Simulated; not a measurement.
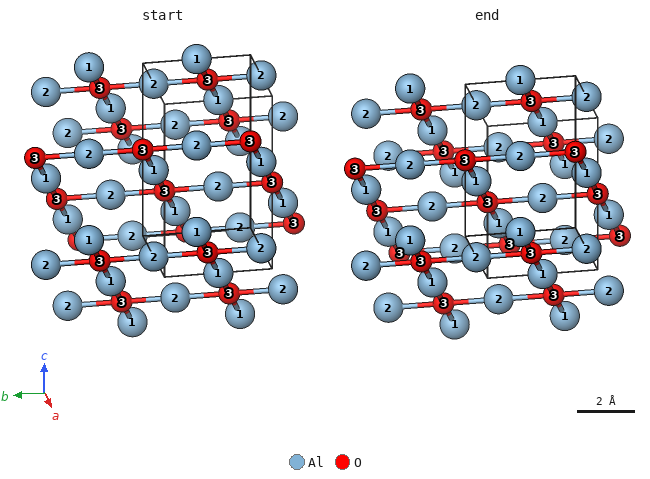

The structure of crystalline Al2O (a generated structure, set up in I4/mmm) (coarse preliminary run) before (left) and after (right) a relaxation, at one scale.

A ball-and-stick model of the conventional cell (2 times the calculation's cell), repeated 2 × 2 × 1 with one cell outlined, seen from a free direction. Lengths and directions refer to the drawn axes.

The calculation used an electronic-structure code, DFT PBE, scalar-relativistic, plane waves, PAW.

The input:
```yaml
crystal:
  lattice:
    - [-1.94061569, 1.94061569, 3.30376393]
    - [1.94061569, -1.94061569, 3.30376393]
    - [1.94061569, 1.94061569, -3.30376393]
  atoms:
    - { symbol: Al, position: [0.5, 0.0, 0.5] }
    - { symbol: Al, position: [0.0, 0.5, 0.5] }
    - { symbol: O, position: [0.5, 0.5, 0.0] }
basis:
  ecutwfc: 420
kpoints:
  mp_grid: { grid: [6, 6, 6] }
hamiltonian:
  xc: pbe
scf:
  occupations: { method: gaussian, width: 0.1 }
  lower_state_search: "off"
output:
  forces: true
  stress: true
  eigenvalues: true
relax:
  adjacent_minimum: "off"
  f_tol: 0.04
  max_steps: 70
  cell: { stress_tol: 0.4 }
```

Launched with:
```bash
dft run input.yaml --threads 1 --pin off --max-ram 2560MiB --backend cpu --events-out ev --progress --plain --runs-dir out
```

Q: Summarise the run.

A: The atoms keep their places relative to the cell (all moves are under 0.005 Å). The volume changes by −7.9 %, with a = b 3.881 → 3.973 Å (+2.4 %), c 6.608 → 5.809 Å (−12.1 %). Some distances before and after: Al1–O3 1.941 → 1.987 Å. The space group stays I4/mmm (No. 139). After 3 accepted moves (5 points after the start) the energy has fallen by 77.4 meV per atom. All forces vanish by symmetry, so only the cell relaxes. Pressure: −1.29 GPa at the start and −0.21 GPa at the end. The line search rejected the trial step at point 3 of the run, counted from 0. The SCF was repeated once at an unchanged geometry on a basis and grid sized afresh for the cell, which shifted the energy by 0.2 meV per atom at most.

The PBE cell relaxation behind this (3 atoms in its input) needed 7.3 s of wall time on one thread of Arm Neoverse V1, with a peak memory of 0.29 GiB. The host was shared, so the time is rough. The program was a development build.
